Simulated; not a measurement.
# Single-point calculation, with input and output: GaAs (part 2 of 2)

Continued. System: GaAs (4 atoms in the cell). Method: DFT, HSE06, plane waves, PAW, no spin polarisation; cutoff 420 eV, 6×6×2 k-mesh, fixed occupations. The structure was built on a prototype by a generator. The geometry comes from this level: r2SCAN.

Geometry of the input (Å; fractional positions):
```
3.9944  0.0000  0.0000
-1.9972  3.4592  0.0000
0.0000  0.0000  6.5846
Ga 0.3333  0.6667  0.0006
Ga 0.6667  0.3333  0.5006
As 0.3333  0.6667  0.3744
As 0.6667  0.3333  0.8744
```

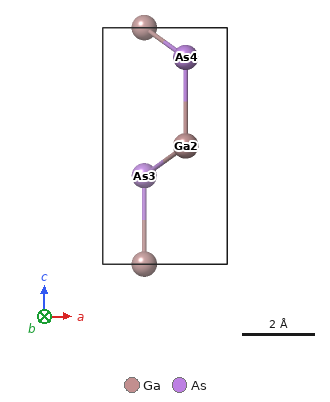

*The structure as given in the input (ball-and-stick view of the cell of the calculation, along the b axis; atoms are numbered from 1 in the order of the input).*

## Output, continued
```
  k-point 1: bands = ["-30.8681", "-30.8681", "-30.8637", "-30.8637", "-30.8637", "-30.8637", "-30.8534", "-30.8534", "-30.8534", "-30.8534", "-9.7621", "-9.7621", "-9.7273", "-9.7273", "-9.7273", "-9.7273", "-9.6573", "-9.6573", "-9.6573", "-9.6573", "-5.4965", "-5.4965", "3.2567", "3.2567", "7.0240", "7.0240", "7.0240", "7.0240", "10.0157", "10.0157", "12.9059", "12.9059", "12.9059"]
  k-point 2: bands = ["-30.8681", "-30.8678", "-30.8640", "-30.8638", "-30.8636", "-30.8633", "-30.8536", "-30.8534", "-30.8532", "-30.8529", "-9.7943", "-9.7474", "-9.7312", "-9.7276", "-9.7143", "-9.7141", "-9.6652", "-9.6623", "-9.6560", "-9.6514", "-5.9258", "-4.1048", "0.6355", "4.5632", "5.4743", "5.9050", "7.1908", "7.4072", "10.3330", "10.6510", "12.2293", "12.6781", "12.8727"]
  k-point 13: bands = ["-30.8675", "-30.8675", "-30.8636", "-30.8636", "-30.8634", "-30.8634", "-30.8530", "-30.8530", "-30.8530", "-30.8530", "-9.7987", "-9.7987", "-9.7079", "-9.7079", "-9.7069", "-9.7069", "-9.6602", "-9.6602", "-9.6601", "-9.6601", "-3.6800", "-3.6800", "0.5021", "0.5021", "3.6188", "3.6188", "5.9002", "5.9002", "10.5818", "10.5818", "13.2705", "13.2705", "15.0238"]
```

## File bands.tsv
```
# k_distance	band_0	band_1	band_2	band_3	band_4	band_5	band_6	band_7	band_8	band_9	band_10	band_11	band_12	band_13	band_14	band_15	band_16	band_17	band_18	band_19	band_20	band_21	band_22	band_23	band_24	band_25	band_26	band_27	band_28	band_29	band_30	band_31	band_32
# fermi_ev = 7.797666
# lock_threshold_ev = 1e-6
# [0, 0, 0] at k_distance = 0.000000
# [0.5, 0, 0] at k_distance = 0.908173
# [0.3333333333, 0.3333333333, 0] at k_distance = 1.432507
# [0, 0, 0.5] at k_distance = 2.584610
# [0.5, 0, 0.5] at k_distance = 3.492783
# [0.3333333333, 0.3333333333, 0.5] at k_distance = 4.017117
# levels_relative_to = fermi_ev
# free_energy_ev = -17283.163243
# largest_residual_norms_ev = 2.109e-4 2.106e-4 2.172e-4 2.872e-4 3.190e-4 3.195e-4 2.275e-4 1.918e-4 2.552e-4 2.557e-4 1.014e-3 7.663e-4 8.298e-4 8.318e-4 1.454e-3 1.457e-3 1.147e-3 1.151e-3 1.198e-3 1.396e-3 2.498e-4 3.715e-4 1.057e-3 5.566e-4 6.016e-4 9.242e-4 5.699e-4 8.698e-4 1.406e-3 8.770e-4 1.481e-3 1.746e-3 1.483e-3
0.000000	-38.665918	-38.665624	-38.661606	-38.661606	-38.661161	-38.661161	-38.651285	-38.651285	-38.650785	-38.650785	-17.584744	-17.534315	-17.530432	-17.530432	-17.518447	-17.518447	-17.460446	-17.460446	-17.450396	-17.450396	-14.029975	-12.141667	-7.306585	-1.363964	-1.363964	-0.201018	0.000000	0.000000	1.356277	1.429888	4.248919	4.248919	4.672038
0.908173	-38.665218	-38.665182	-38.661806	-38.661347	-38.661220	-38.660541	-38.651202	-38.651033	-38.650447	-38.650052	-17.611091	-17.587048	-17.515746	-17.514045	-17.494369	-17.492374	-17.471110	-17.461668	-17.452996	-17.444110	-12.174623	-11.303242	-7.440589	-6.304007	-4.473167	-2.964766	-2.590282	-1.332686	1.946282	3.099415	4.470369	5.348619	6.455164
1.432507	-38.665062	-38.665062	-38.661502	-38.661330	-38.661330	-38.660727	-38.650814	-38.650666	-38.650666	-38.650414	-17.598415	-17.598415	-17.518486	-17.500906	-17.500906	-17.496435	-17.461565	-17.459894	-17.459894	-17.450038	-11.531916	-11.531916	-6.779121	-6.779121	-4.932726	-3.321898	-3.321898	-3.075247	2.804653	5.741884	5.741884	7.376096	7.376096
2.584610	-38.665815	-38.665815	-38.661395	-38.661395	-38.661395	-38.661395	-38.651043	-38.651043	-38.651043	-38.651043	-17.559744	-17.559744	-17.525014	-17.525014	-17.525014	-17.525014	-17.454952	-17.454952	-17.454952	-17.454952	-13.294210	-13.294210	-4.540926	-4.540926	-0.773706	-0.773706	-0.773706	-0.773706	2.218036	2.218036	5.108194	5.108194	5.108194
3.492783	-38.665258	-38.665258	-38.661516	-38.661516	-38.660867	-38.660867	-38.651110	-38.651110	-38.650255	-38.650255	-17.598071	-17.598071	-17.507509	-17.507509	-17.503479	-17.503479	-17.463349	-17.463349	-17.449366	-17.449366	-11.749596	-11.749596	-7.313257	-7.313257	-2.376030	-2.376030	-2.278762	-2.278762	1.948887	1.948887	3.603262	3.603262	7.791018
4.017117	-38.665127	-38.665127	-38.661272	-38.661272	-38.661101	-38.661101	-38.650664	-38.650664	-38.650630	-38.650630	-17.596359	-17.596359	-17.505615	-17.505615	-17.504553	-17.504553	-17.457854	-17.457854	-17.457736	-17.457736	-11.477656	-11.477656	-7.295578	-7.295578	-4.178821	-4.178821	-1.897470	-1.897470	2.784111	2.784111	5.472805	5.472805	7.226121
```

## File rho_z.tsv
```
# z_ang	rho[e/angstrom^3]
# format = dft-planar-average/11
# lattice	3.994392437	0.000000000	0.000000000
# lattice	-1.997196219	3.459245323	0.000000000
# lattice	0.000000000	0.000000000	6.584566340
# sites	4
# site	31	0.000000000	2.306163549	0.003877253
# site	31	1.997196219	1.153081774	3.296160423
# site	33	0.000000000	2.306163549	2.465335125
# site	33	1.997196219	1.153081774	5.757618294
0.000000	1.409344e0
0.146324	1.149436e0
0.292647	6.847527e-1
0.438971	3.542092e-1
0.585295	2.017477e-1
0.731618	1.383099e-1
0.877942	1.095149e-1
1.024266	9.792648e-2
1.170590	9.744340e-2
1.316913	1.055566e-1
1.463237	1.220177e-1
1.609561	1.486382e-1
1.755884	1.972798e-1
1.902208	3.032124e-1
2.048532	5.220297e-1
2.194855	8.672270e-1
2.341179	1.217592e0
2.487503	1.360269e0
2.633827	1.214929e0
2.780150	9.555010e-1
2.926474	8.612905e-1
3.072798	1.070588e0
3.219121	1.369132e0
3.365445	1.330459e0
3.511769	9.158361e-1
3.658092	4.934484e-1
3.804416	2.612521e-1
3.950740	1.635739e-1
4.097064	1.211295e-1
4.243387	1.020719e-1
4.389711	9.651085e-2
4.536035	1.004834e-1
4.682358	1.127091e-1
4.828682	1.337197e-1
4.975006	1.686816e-1
5.121329	2.397454e-1
5.267653	3.954354e-1
5.413977	6.826128e-1
5.560300	1.055089e0
5.706624	1.325847e0
5.852948	1.318013e0
5.999272	1.081571e0
6.145595	8.729443e-1
6.291919	9.315814e-1
6.438243	1.236885e0
```

## File v_z.tsv
```
# z_ang	v_es[eV]	v_tot[eV]
# format = dft-planar-average/11
# xc	hse06
# density_cutoff_ev	1680
# datasets	Ga=:simpson_from_first_knot:soft:fock:shift=0	As=:simpson_from_first_knot:soft:fock:shift=0
# lattice	3.994392437	0.000000000	0.000000000
# lattice	-1.997196219	3.459245323	0.000000000
# lattice	0.000000000	0.000000000	6.584566340
# sites	4
# site	31	0.000000000	2.306163549	0.003877253
# site	31	1.997196219	1.153081774	3.296160423
# site	33	0.000000000	2.306163549	2.465335125
# site	33	1.997196219	1.153081774	5.757618294
0.000000	2.503926e0	-6.561545e0
0.146324	3.618429e0	-5.026993e0
0.292647	4.615406e0	-3.501962e0
0.438971	5.589613e0	-1.915329e0
0.585295	6.712812e0	-1.418831e-1
0.731618	7.981521e0	1.680789e0
0.877942	9.209650e0	3.243849e0
1.024266	1.006952e1	4.206095e0
1.170590	1.046819e1	4.560113e0
1.316913	1.048159e1	4.517217e0
1.463237	1.003189e1	3.939369e0
1.609561	9.030726e0	2.638180e0
1.755884	7.821716e0	9.811879e-1
1.902208	6.922871e0	-4.288464e-1
2.048532	6.503418e0	-1.382905e0
2.194855	6.348670e0	-2.022076e0
2.341179	6.037794e0	-2.753801e0
2.487503	5.195478e0	-3.937211e0
2.633827	3.919846e0	-5.468578e0
2.780150	2.618552e0	-6.930838e0
2.926474	1.689272e0	-7.888791e0
3.072798	1.451464e0	-8.009703e0
3.219121	2.005882e0	-7.222621e0
3.365445	3.062872e0	-5.807225e0
3.511769	4.134877e0	-4.258957e0
3.658092	5.089933e0	-2.729712e0
3.804416	6.129930e0	-1.049006e0
3.950740	7.334376e0	7.797480e-1
4.097064	8.622420e0	2.518554e0
4.243387	9.699426e0	3.812520e0
4.389711	1.032121e1	4.442386e0
4.536035	1.052230e1	4.586937e0
4.682358	1.032658e1	4.315303e0
4.828682	9.590234e0	3.371332e0
4.975006	8.416076e0	1.811424e0
5.121329	7.311726e0	2.213999e-1
5.267653	6.660276e0	-9.605077e-1
5.413977	6.415644e0	-1.721556e0
5.560300	6.243225e0	-2.346014e0
5.706624	5.689940e0	-3.283451e0
5.852948	4.587829e0	-4.683054e0
5.999272	3.246387e0	-6.236371e0
6.145595	2.084596e0	-7.498131e0
6.291919	1.470037e0	-8.065630e0
6.438243	1.637830e0	-7.721374e0
```

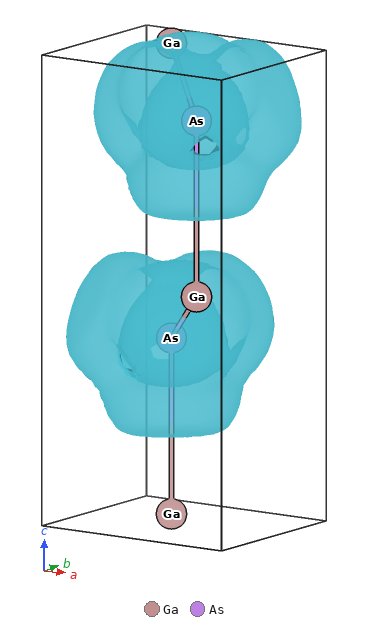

*Isosurface of the electron localisation function at 0.6 (cyan), seen slightly off an axis. Core shells and regions of very low density are left out. Sticks mark near contacts. The outline is the cell set on symmetry axes.*

Profiles from the grid: Ga–As (2.45 Å): the ELF peaks at about 0.80 between the atoms (a shared electron pair). Core electrons are frozen (PAW), so the fields are smoothed inside the atomic spheres.

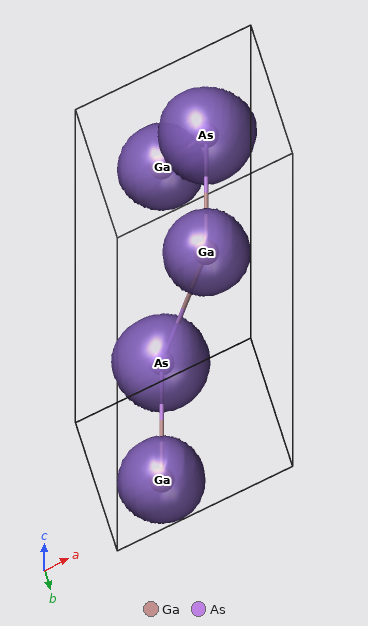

*Isosurface of the valence charge density (pseudo) at 0.8 e/Å³ (purple), seen at an oblique angle. Sticks mark near contacts. The outline is the cell set on symmetry axes.*

At this value the density breaks into separate islands; it holds about 75 % of the electrons treated as valence (semicore included). It is pinched off along the Ga–As (2.45 Å) contacts. On the grid the lowest density along these lines, outside the cores, is 0.48 e/Å³ (Ga–As, 2.45 Å).

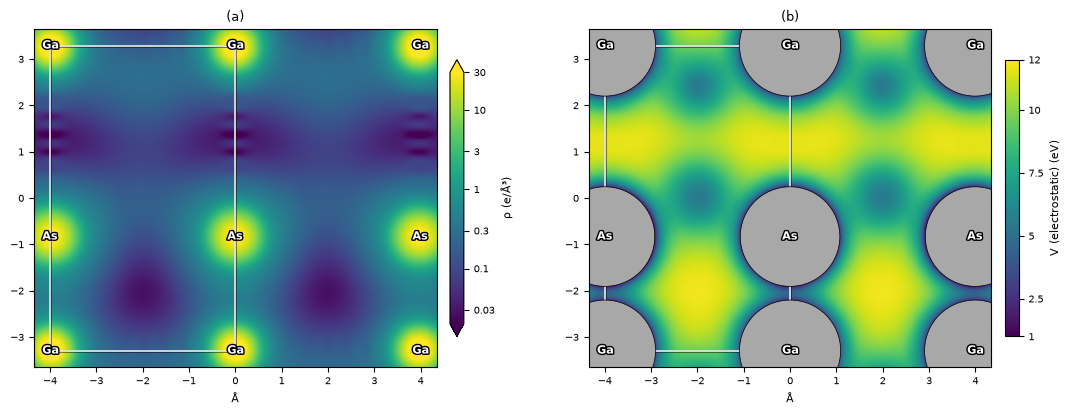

*(a) valence electron density; (b) electrostatic potential energy of an electron on the (100) plane of the conventional cell. Grey discs, where drawn, cover atomic cores.*

Atoms in the plane: Ga and As. Ga–As (2.46 Å): ρ is about 0.51 e/Å³ halfway, with its minimum of 0.44 e/Å³ about 1.1 Å from Ga. Away from the nuclei the density in this plane falls to 0.005 e/Å³ at its lowest. Outside the cores the potential energy rises away from the atoms and is highest about 2.3 Å from the nearest atoms; outside the discs it spans about 10 eV, and its zero is arbitrary.

## Results in brief

| quantity | value |
| --- | --- |
| outcome | converged |
| space group (tolerance 0.01 Å) | P6₃mc (186) |
| electrons treated | 56 |
| free energy | −17283.1632 eV |
| Fermi energy | 7.798 eV |
| gap on the k-point mesh | 1.36 eV |
| pressure | 0.56 GPa |
| largest force (length of the vector) | 0.007 eV/Å |
| wall time | 66 s (CPU time 3.8 min) |
| peak memory | 1.6 GiB |

The program warns: the exchange loop's threshold is looser than advised for the stress; the SCF threshold is looser than advised for the printed stress.

Hardware: 4 threads of AMD EPYC 7R13 (Zen 3). The host was shared, and the program was a development build.
